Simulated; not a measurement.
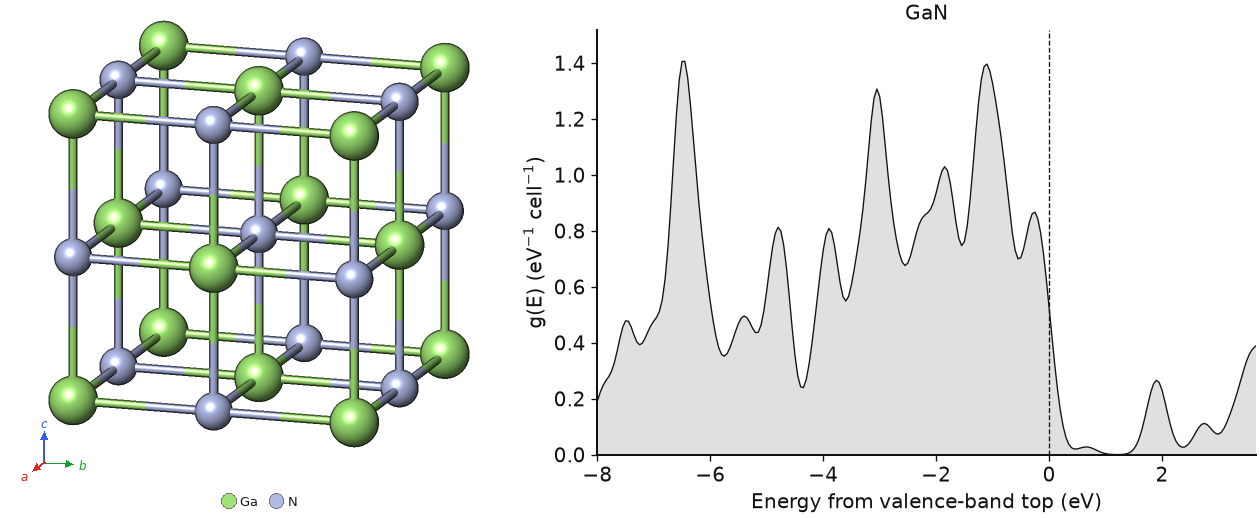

Density of states, beside the structure. Energies are counted from the top of the valence band. The curve is built from the levels of the k mesh with Gaussians 0.4 eV wide, which also blur the band edges.

System: GaN, space group Fm-3m, 2 atoms in the cell, rocksalt type.

```yaml
crystal:
  lattice:
    - [0.00000, 2.10852, 2.10852]
    - [2.10852, 0.00000, 2.10852]
    - [2.10852, 2.10852, 0.00000]
  atoms:
    - { symbol: Ga, position: [0.00000, 0.00000, 0.00000] }
    - { symbol: N, position: [0.50000, 0.50000, 0.50000] }
```

Level of theory: DFT, PBE, plane waves, PAW, no spin polarisation, 8×8×8 k mesh.

### Metal or insulator, going by the density of states?

There is a gap; over the k points computed it is 0.66 eV (indirect; the smallest direct gap is 2.83 eV).

The cell is at 8 GPa in this functional.

The PBE single point behind this (2 atoms in its input) took 0.4 s of wall time on 4 threads (processor not recorded). Command: `dft run input.yaml --threads 4 --pin off --max-ram 3686MiB --backend cpu --events-out ev --progress --plain --runs-dir out`. The program was a development build.
